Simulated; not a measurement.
System: Ta₂Tl₄S₁₁.

```xyz
34
Lattice="8.0019 0.0000 0.0000 0.7466 8.9855 0.0000 0.1839 4.0849 12.6761" Properties=species:S:1:pos:R:3 pbc="T T T"
Ta    6.1378   11.2944   10.2611
Ta    2.7946    1.7760    2.4151
Ta    7.6063    8.5680    8.8156
Ta    1.3261    4.5024    3.8605
Tl    6.5880    6.8998    5.2640
Tl    2.3444    6.1706    7.4121
Tl    4.5592    7.0043    1.4480
Tl    4.3732    6.0661   11.2281
Tl    6.3801    2.0487    5.4129
Tl    2.5523   11.0217    7.2632
Tl    7.7169    2.2179    0.2860
Tl    1.2154   10.8525   12.3901
S     8.2549    4.5165    5.9121
S     0.6775    8.5539    6.7640
S     5.6021    9.8483    7.9702
S     3.3303    3.2221    4.7059
S     8.0273    6.2673    9.5545
S     0.9051    6.8031    3.1216
S     7.5860    5.3533    2.3531
S     1.3464    7.7171   10.3230
S     5.3819    7.7778    8.2168
S     3.5505    5.2926    4.4593
S     5.3139    3.9492    8.4520
S     3.6185    9.1212    4.2241
S     2.2142    0.5587    0.5498
S     6.7182   12.5117   12.1263
S     4.4951    9.7381   11.1793
S     4.4373    3.3323    1.4968
S     2.4747    4.0479    1.4150
S     6.4577    9.0225   11.2611
S     0.4836    2.2333    3.2133
S     8.4488   10.8371    9.4628
S     3.4914    3.6865    9.4661
S     5.4410    9.3839    3.2100
```

Space group P-1; a structure from a database of computed crystals, not necessarily the ambient phase.

Level of theory: DFT, PBEsol, plane-wave PAW, default files, scalar-relativistic.

**What will maps of the valence pseudo-density and electron localisation function show?**

Ta–S (2.44 Å): the density is about 0.57 e/Å³ at the midpoint; the ELF peaks at about 0.85 in the valence shell of S, 0.8 Å from its nucleus, and is about 0.45 at the midpoint.

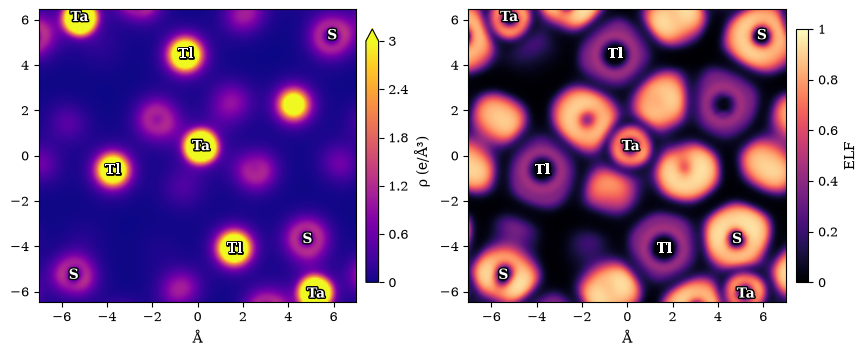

Computed valence pseudo-density and electron localisation function on the (11̄0) plane of the conventional cell, in this order. Atoms just off the plane (Tl, 0.4 Å away and S, 0.4 Å away) can leave unmarked features too.

In a PAW calculation such maps are meaningful between the atoms, not at the nuclei.

The run behind this (34 atoms in its input) took 2.5 min of wall time on 4 threads of Arm Neoverse V2, with a peak memory of 5 GiB. Command: `dft run input.yaml --threads 4 --pin off --max-ram 8192MiB --backend cpu --events-out ev --progress --plain --runs-dir out`. The host was shared, and the program was a development build.
